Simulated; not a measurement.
InAs: geometry relaxation

InAs (Fm-3m, 2 atoms in the cell), computed with DFT PBE, scalar-relativistic, plane waves, PAW, no spin polarisation.

The structure was made by a generator, so it may or may not be a known phase.

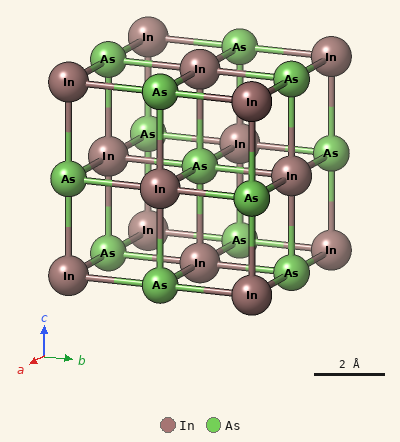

The structure as given in the input (ball-and-stick view of the cell 4 times as large as that of the calculation, set on its symmetry axes, seen slightly off an axis). Near neighbours in the crystal (not all of them lie inside the picture): In has 6 As at 2.88 Å; As has 6 In at 2.88 Å.

Input:
```yaml
crystal:
  lattice:
    - [0.0, 2.8767389169, 2.8767389169]
    - [2.8767389169, 0.0, 2.8767389169]
    - [2.8767389169, 2.8767389169, 0.0]
  atoms:
    - { symbol: In, position: [0.0, 0.0, 0.0] }
    - { symbol: As, position: [0.5, 0.5, 0.5] }
basis:
  ecutwfc: 420
kpoints:
  mp_grid: { grid: [16, 16, 16] }
hamiltonian:
  xc: pbe
scf:
  occupations: { method: gaussian, width: 0.1 }
output:
  forces: true
  stress: true
  eigenvalues: true
  write_density: true
  write_potential: true
  elf: true
  volumetric_format: npy
relax:
  adjacent_minimum: "off"
  f_tol: 0.01
  max_steps: 80
  cell: { stress_tol: 0.05 }
```

Launched with:
```bash
dft run input.yaml --threads 1 --pin off --max-ram 2560MiB --backend cpu --events-out ev --progress --plain --runs-dir out
```

Log:
```
Engine: dft, aarch64-unknown-linux-gnu
Pseudopotentials: kind: paw
Pseudopotential: In, paw, valence charge 13, recommended cutoff 420 eV (normal), In.paw
Pseudopotential: As, paw, valence charge 15, recommended cutoff 420 eV (normal), As.paw
Functional definition: PBE
  parameter kappa = 0.804
  parameter beta = 0.06672455060314922
  exchange = pbe_x(kappa = kappa, mu = beta*pi^2/3)
  correlation = pbe_c(beta = beta)
Crystal: 2 atoms, lattice volume = 47.614 Å³
Basis set: ecut = 420 eV, 941 PW (Γ), exchange–correlation on 60×60×60 points (8 copies of the dense FFT grid, shifted against one another)
Bands: 18, of which v1, the nominal top of the filled ones, is band 14 counted from 1 (13 counted from 0)
Symmetry: 48 space group operations
Space group: Fm-3m (ITA 225), of the structure as read, at distance tolerance 3.6e-5 Å
k-points: 145 of 4096
Non-local potential: In, projectors of the file, l = 0: 2, l = 1: 2, l = 2: 2, l = 3: 2
Non-local potential: As, projectors of the file, l = 0: 2, l = 1: 2, l = 2: 3, l = 3: 1
PAW form: soft (Blöchl's): semilocal exchange-correlation on the pseudo side does not see the compensation charge
PAW one-centre angular grid: In, 590 points (default); XC on 64 Gauss nodes
PAW one-centre angular grid: As, 590 points (default); XC on 64 Gauss nodes
Initial density: superposition of atomic densities (neutral atoms: chi_scale 0, normalization atom), corrected by the library's trained network
Initial wavefunctions: pseudopotential atomic-orbital guess
Functional: x = pbe(κ = 0.804, μ = 0.2195149727645171), c = pbe(β = 0.06672455060314922)
SCF iter   1: F=—  HF=-10454.072898 eV  |F-HF|=—  |Δ(HF+E_count)|=         —  Δρ=2.56e-3  dr2=6.74e-3  ethr=1.77e-3  ⟨swp⟩=5.5  Hψ=12212  notcnv=0
preconditioner: auto → Kerker (q_TF=auto, 2.497 Å⁻¹)  [metal: Δε(μ)=0.036 eV  Ē_g=14.671 eV  σ=0.100 eV  W_gap=0.20  n_scr=14 (ndim 8)  ℏωp=22.8 eV  f_vac=0.001  D(μ)=1.50/eV (n_scr^D=14)]
SCF iter   2: F=—  HF=-10454.070423 eV  |F-HF|=—  |Δ(HF+E_count)|=   2.47e-3  Δρ=1.59e-3  dr2=2.32e-3  ethr=2.41e-5  ⟨swp⟩=1.2  Hψ=3973  notcnv=0
SCF iter   3: F=—  HF=-10454.069857 eV  |F-HF|=—  |Δ(HF+E_count)|=   5.66e-4  Δρ=5.27e-4  dr2=1.27e-4  ethr=8.28e-6  ⟨swp⟩=2.0  Hψ=3105  notcnv=0
SCF iter   4: F=—  HF=-10454.069845 eV  |F-HF|=—  |Δ(HF+E_count)|=   1.26e-5  Δρ=2.45e-4  dr2=1.83e-5  ethr=4.52e-7  ⟨swp⟩=2.6  Hψ=3839  notcnv=0
SCF iter   5: F=—  HF=-10454.069851 eV  |F-HF|=—  |Δ(HF+E_count)|=   6.74e-6  Δρ=6.62e-5  dr2=2.35e-6  ethr=6.55e-8  ⟨swp⟩=2.0  Hψ=3881  notcnv=0
SCF iter   6: F=—  HF=-10454.069852 eV  |F-HF|=—  |Δ(HF+E_count)|=   8.50e-7  Δρ=3.43e-5  dr2=6.01e-7  ethr=8.38e-9  ⟨swp⟩=2.0  Hψ=4543  notcnv=0
SCF iter   7: F=-10454.069852 eV  HF=-10454.069852 eV  |F-HF|=6.60e-8  |Δ(HF+E_count)|=   2.49e-8  Δρ=1.30e-5  dr2=5.89e-8  ethr=3.57e-10  ⟨swp⟩=6.1  Hψ=16235  notcnv=0
SCF 1 converged in 7 iterations: F = -10454.069852 eV  dr2 = 5.89e-8
  greatest PAW one-centre occupation: 0.999 electrons in one spin orbital (limit 2), on the As atom at site 1 (counted from 0), in its partial waves of l = 2
relax step   1: F+E_penalty+E_count = -10454.06985211 eV  Δ(F+E_penalty+E_count) = +0.000e0 eV  max|allowed force component| = 2.235e-30 eV/Å  Δτ_max = 0.0000 Å  P = -0.071 GPa  Ω = 47.614 Å³  (7 SCF iters, dr2 threshold 1.00e-7 eV, accepted)
Crystal: 2 atoms, lattice volume = 47.524 Å³
Initial density: handed on by an earlier stage of this run
Initial wavefunctions: those handed on with the density
iter 1 solved again at ethr=1.35e-8 eV; its pass at ethr=3.10e-3 eV (dr2=3.79e-6 eV) is discarded
SCF iter   1: F=—  HF=-10454.069882 eV  |F-HF|=—  |Δ(HF+E_count)|=         —  Δρ=6.41e-5  dr2=2.31e-6  ethr=1.35e-8  ⟨swp⟩=2.7  Hψ=14389  notcnv=0
preconditioner: auto → Kerker (q_TF=auto, 2.498 Å⁻¹)  [metal: Δε(μ)=0.020 eV  Ē_g=14.645 eV  σ=0.100 eV  W_gap=0.11  n_scr=14 (ndim 8)  ℏωp=22.9 eV  f_vac=0.000  D(μ)=1.54/eV (n_scr^D=14)]
SCF iter   2: F=—  HF=-10454.069882 eV  |F-HF|=—  |Δ(HF+E_count)|=   8.90e-7  Δρ=3.87e-5  dr2=8.13e-7  ethr=8.25e-9  ⟨swp⟩=1.1  Hψ=2717  notcnv=0
SCF iter   3: F=—  HF=-10454.069881 eV  |F-HF|=—  |Δ(HF+E_count)|=   4.53e-8  Δρ=1.04e-5  dr2=7.22e-8  ethr=2.90e-9  ⟨swp⟩=2.2  Hψ=4159  notcnv=0
SCF iter   4: F=-10454.069881 eV  HF=-10454.069881 eV  |F-HF|=7.45e-9  |Δ(HF+E_count)|=   1.89e-8  Δρ=4.71e-6  dr2=8.32e-9  ethr=4.51e-11  ⟨swp⟩=5.6  Hψ=14702  notcnv=0
SCF 2 converged in 4 iterations: F = -10454.069881 eV  dr2 = 8.32e-9
relax step   2: F+E_penalty+E_count = -10454.06988147 eV  Δ(F+E_penalty+E_count) = -2.937e-5 eV  max|allowed force component| = 8.053e-31 eV/Å  Δτ_max = 0.0000 Å  P = +0.044 GPa  Ω = 47.524 Å³  energy of the carried Pulay correction = +2.173e-5 eV  (4 SCF iters, dr2 threshold 1.26e-8 eV, accepted)
Initial wavefunctions: pseudopotential atomic-orbital guess (no wavefunctions were taken with the density)
iter 1 solved again at ethr=1.93e-7 eV; its pass at ethr=3.10e-3 eV (dr2=5.41e-5 eV) is discarded
SCF iter   1: F=—  HF=-10454.069854 eV  |F-HF|=—  |Δ(HF+E_count)|=         —  Δρ=5.31e-6  dr2=8.58e-9  ethr=1.93e-7  ⟨swp⟩=2.4  Hψ=17927  notcnv=0
eigensolver tolerance schedule: the retry pair's looser diagonalisation over-reported the residual by 6299.44 of it (diagonalisation noise at 0.65 of the residual, at the tolerance the schedule requests for it); recorded, not acted on — ethr = c·dr2/N_el stays at c = 1.0e-1
preconditioner: auto → Kerker (q_TF=auto, 2.498 Å⁻¹)  [metal: Δε(μ)=0.019 eV  Ē_g=14.646 eV  σ=0.100 eV  W_gap=0.11  n_scr=14 (ndim 8)  ℏωp=22.9 eV  f_vac=0.000  D(μ)=1.54/eV (n_scr^D=14)]
SCF iter   2: F=—  HF=-10454.069855 eV  |F-HF|=—  |Δ(HF+E_count)|=   1.34e-6  Δρ=3.41e-6  dr2=4.33e-9  ethr=3.06e-11  ⟨swp⟩=2.9  Hψ=5248  notcnv=0
SCF iter   3: F=—  HF=-10454.069855 eV  |F-HF|=—  |Δ(HF+E_count)|=   4.55e-9  Δρ=1.61e-6  dr2=1.09e-9  ethr=1.54e-11  ⟨swp⟩=2.0  Hψ=3917  notcnv=0
SCF iter   4: F=—  HF=-10454.069855 eV  |F-HF|=—  |Δ(HF+E_count)|=  1.24e-10  Δρ=7.48e-7  dr2=2.51e-10  ethr=3.89e-12  ⟨swp⟩=2.1  Hψ=3741  notcnv=0
SCF iter   5: F=—  HF=-10454.069855 eV  |F-HF|=—  |Δ(HF+E_count)|=  2.07e-10  Δρ=4.62e-7  dr2=7.57e-11  ethr=1.00e-12  ⟨swp⟩=2.0  Hψ=3922  notcnv=0
SCF iter   6: F=-10454.069855 eV  HF=-10454.069855 eV  |F-HF|=1.09e-11  |Δ(HF+E_count)|=  4.00e-11  Δρ=1.84e-7  dr2=1.50e-11  ethr=1.00e-12  ⟨swp⟩=4.2  Hψ=11422  notcnv=0
SCF 3 converged in 6 iterations: F = -10454.069855 eV  dr2 = 1.50e-11
relax step   3: F+E_penalty+E_count = -10454.06985548 eV  Δ(F+E_penalty+E_count) = +2.600e-5 eV  max|allowed force component| = 9.532e-31 eV/Å  Δτ_max = 0.0000 Å  P = +0.044 GPa  Ω = 47.524 Å³  stress off target by 4.43e-2 GPa  SCF on the basis re-selected at this cell (its energy is not comparable with the rows above)  (6 SCF iters)
```

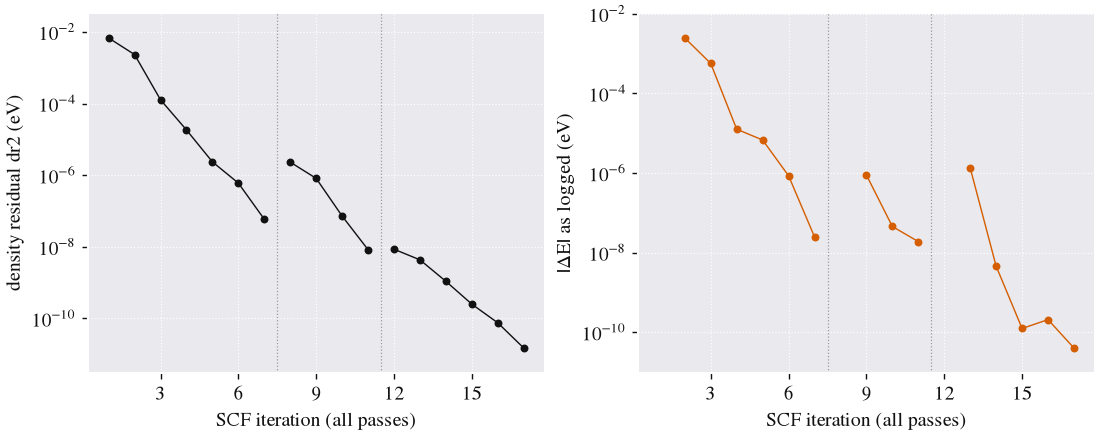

Convergence of the self-consistent field: density residual dr2 and size of the energy change against the SCF iteration. The dotted lines part the SCF passes of the relaxation: geometry steps, rejected trials and re-solves on a re-selected basis. The passes take 7, 4 and 6 iterations.

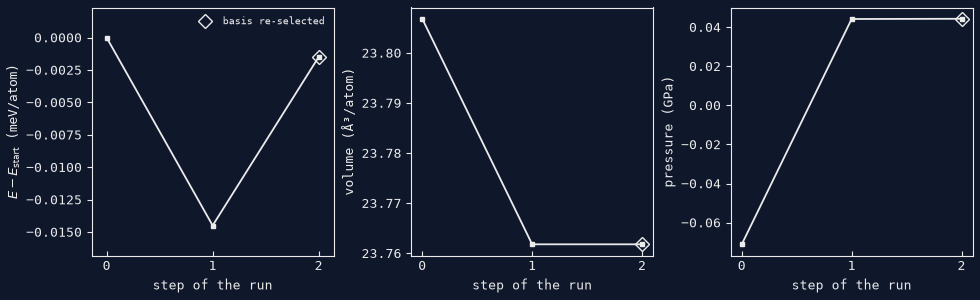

Progress of the relaxation, step by step (the first geometry is step 0 here and step 1 in the log). After 1 geometry step the energy has fallen by next to nothing (0.0 meV per atom). All forces vanish by symmetry, so only the cell relaxes. Pressure: −0.07 GPa at the start and 0.04 GPa at the end. The atoms keep their places relative to the cell (all moves are under 0.005 Å). A last SCF at the same geometry on a re-selected plane-wave basis shifts the energy by +0.0 meV per atom.

```
basis re-selected at this cell: Δ(F+E_penalty+E_count) = +2.600e-5 eV, ΔP = +0.000 GPa vs the last step (what re-selecting the basis moved, of the pressure what is left beyond the Pulay correction that the steps carried, after the strain that the cell walked since its last selection, with what the two solves' SCF thresholds leave and, on support functions, any second-order correction that the steps lacked; it is no measure of the basis error at this ecutwfc). This SCF's stress stands 4.43e-2 GPa from its target on what of the cell is left free (relax.cell.stress_tol is 5.00e-2 GPa) and its largest allowed force component is 9.53e-31 eV/Å (relax.f_tol is 1.00e-2 eV/Å): within both
SCF converged after 6 iterations
Free energy (F): -10454.069855 eV
Harris-Foulkes:  -10454.069855 eV  (|F-HF|=1.09e-11)
Internal energy: -10454.062163 eV  (E = F + TS)
E sigma→0 (E₀):  -10454.066009 eV
Entropy (-TS):   -0.007692 eV (-3.846 meV/atom)
Fermi energy:    9.821372 eV
--- Per-component energies (eV) ---
  E_band       = -256.506145
  E_kinetic    = 344.874971
  E_local      = -2785.501111  (includes V_loc(G=0)·N_el)
  E_nonlocal   = -303.665299
  E_hartree    = 1368.215124
  E_xc         = -294.305533
  E_vxc        = -178.263948  (∫ρ·V_xc dr)
  E_paw        = -5989.535123  (= ΣΔE_a)
  E_vpaw       = -70.380875  (= ΣTr[D̂ρ^β])
  E_aug_tail   = 0.000034  (compensation charges beyond the density's cutoff)
  E_ewald      = -2794.145226
  E_smearing   = -0.007692  (= −TS)
  E_closure    = 0.000000  (closes the sum)
  Σ components = -10454.069855   (vs F -10454.069855, Δ=0.00e0)
--- Forces (eV/Å), atoms counted from 1 ---
  atom   1  In    -0.00000000     0.00000000    -0.00000000
  atom   2  As     0.00000000    -0.00000000    -0.00000000
  max |Σ_I F_I| component: 8.22e-31 eV/Å
--- Stress (GPa, compression-positive) ---
        0.044276      -0.000000       0.000000
       -0.000000       0.044276      -0.000000
        0.000000      -0.000000       0.044276
  P = ⅓ Tr σ = 0.0443 GPa (0.443 kbar)
--- Band table (eV; the first three rows and the last of 145) ---
  k-point 0: bands = ["-25.2837", "-25.2837", "-25.2777", "-25.2777", "-25.2777", "-4.4684", "-4.4684", "-4.4494", "-4.4494", "-4.4494", "-2.2660", "9.2011", "9.6490", "9.6490", "9.6490", "17.0480", "17.0480", "17.0480"]
  k-point 1: bands = ["-25.2837", "-25.2837", "-25.2777", "-25.2777", "-25.2777", "-4.4699", "-4.4699", "-4.4494", "-4.4477", "-4.4477", "-2.2236", "8.4450", "9.6555", "9.6555", "10.3403", "16.5049", "16.8106", "16.8106"]
  k-point 2: bands = ["-25.2836", "-25.2836", "-25.2776", "-25.2776", "-25.2776", "-4.4748", "-4.4748", "-4.4496", "-4.4424", "-4.4424", "-2.0978", "7.4799", "9.6765", "9.6765", "11.0958", "15.8303", "16.1228", "16.1228"]
  k-point 144: bands = ["-25.2838", "-25.2831", "-25.2772", "-25.2772", "-25.2763", "-4.6624", "-4.4772", "-4.4319", "-4.4319", "-4.3707", "0.2859", "5.1080", "6.1498", "6.1498", "12.0437", "13.9370", "16.6871", "16.6871"]
--- Relaxed structure (2 steps of the walk, 2 accepted, 1 SCFs on fresh bases) ---
  F+E_penalty+E_count = -10454.06985548 eV   max|allowed force component| = 9.532e-31 eV/Å   (the final SCF, on the basis selected at the relaxed cell)
  cell:  # Å, volume = 47.5236 Å³
    - [2.8666423735847467e-35, 2.874924141470611, 2.874924141470611]
    - [2.874924141470611, -5.094876427814613e-35, 2.874924141470611]
    - [2.874924141470611, 2.874924141470611, 4.139989776727667e-35]
  atoms:
    - { symbol: In, position: [2.1793090667892073e-37, -8.71723626715683e-38, -7.845512640441147e-37] }
    - { symbol: As, position: [0.5, 0.5, 0.5] }
```

Trajectory as extended XYZ (Å, eV, eV/Å), 3 frames, from step=1 to step=3:
```
2
Lattice="0.0000 2.8767 2.8767 2.8767 0.0000 2.8767 2.8767 2.8767 0.0000" Properties=species:S:1:pos:R:3:forces:R:3 step=1 energy=-10454.06985 pressure_GPa=-0.07
In    0.0000    0.0000    0.0000    0.0000   0.0000   0.0000
As    2.8767    2.8767    2.8767    0.0000   0.0000   0.0000
2
Lattice="0.0000 2.8749 2.8749 2.8749 0.0000 2.8749 2.8749 2.8749 0.0000" Properties=species:S:1:pos:R:3:forces:R:3 step=2 energy=-10454.06988 pressure_GPa=0.04
In    0.0000    0.0000    0.0000    0.0000   0.0000   0.0000
As    2.8749    2.8749    2.8749    0.0000   0.0000   0.0000
2
Lattice="0.0000 2.8749 2.8749 2.8749 0.0000 2.8749 2.8749 2.8749 0.0000" Properties=species:S:1:pos:R:3:forces:R:3 step=3 energy=-10454.06985 pressure_GPa=0.04
In    0.0000    0.0000    0.0000    0.0000   0.0000   0.0000
As    2.8749    2.8749    2.8749    0.0000   0.0000   0.0000
```

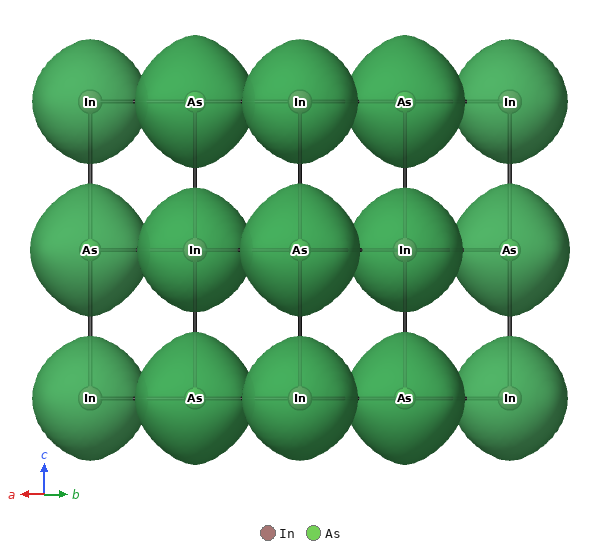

Isosurface of the valence pseudo-density at 0.3 e/Å³ (green), seen along [110]. Sticks mark near contacts. The outline is the cell set on symmetry axes. At this value the density breaks into separate islands; it holds about 85 % of the electrons treated as valence (semicore included). It is pinched off along the In–As (2.87 Å) contacts. On the grid the lowest density along these lines, outside the cores, is 0.26 e/Å³ (In–As, 2.87 Å). Core electrons are frozen (PAW), so the fields are smoothed inside the atomic spheres.

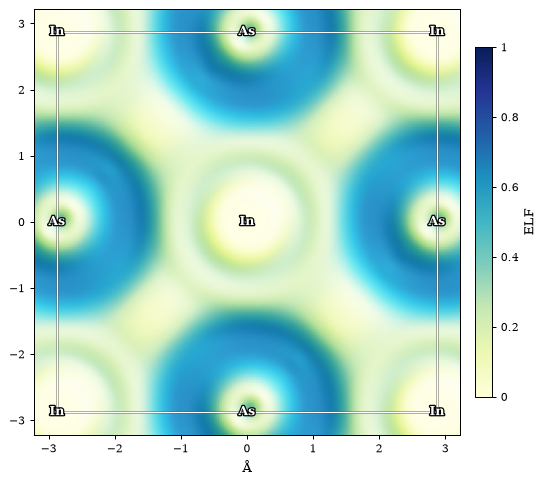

ELF on the (100) plane of the conventional cell. In–As (2.87 Å): the ELF peaks at about 0.70 in the valence shell of As, 1.0 Å from its nucleus, and drops to about 0.20 between the two atoms.

Summary:

```json
{"quantity": "outcome", "value": "converged"}
{"quantity": "space group (tolerance 0.01 Å)", "value": "Fm-3m (225)"}
{"quantity": "electrons treated", "value": "28"}
{"quantity": "free energy", "value": "−10454.0699 eV"}
{"quantity": "Fermi energy", "value": "9.821 eV"}
{"quantity": "gap on the k-point mesh", "value": "none (metallic)"}
{"quantity": "pressure", "value": "0.04 GPa"}
{"quantity": "final volume", "value": "47.52 Å³"}
{"quantity": "largest force (length of the vector) at the end", "value": "under 0.001 eV/Å"}
{"quantity": "final cell", "value": "a = 4.066 Å, b = 4.066 Å, c = 4.066 Å, α = 60.00°, β = 60.00°, γ = 60.00°"}
{"quantity": "hardware", "value": "1 thread of Arm Neoverse V2, 256 GiB of memory available, shared host"}
{"quantity": "wall time", "value": "22 s"}
{"quantity": "peak memory", "value": "0.42 GiB"}
```
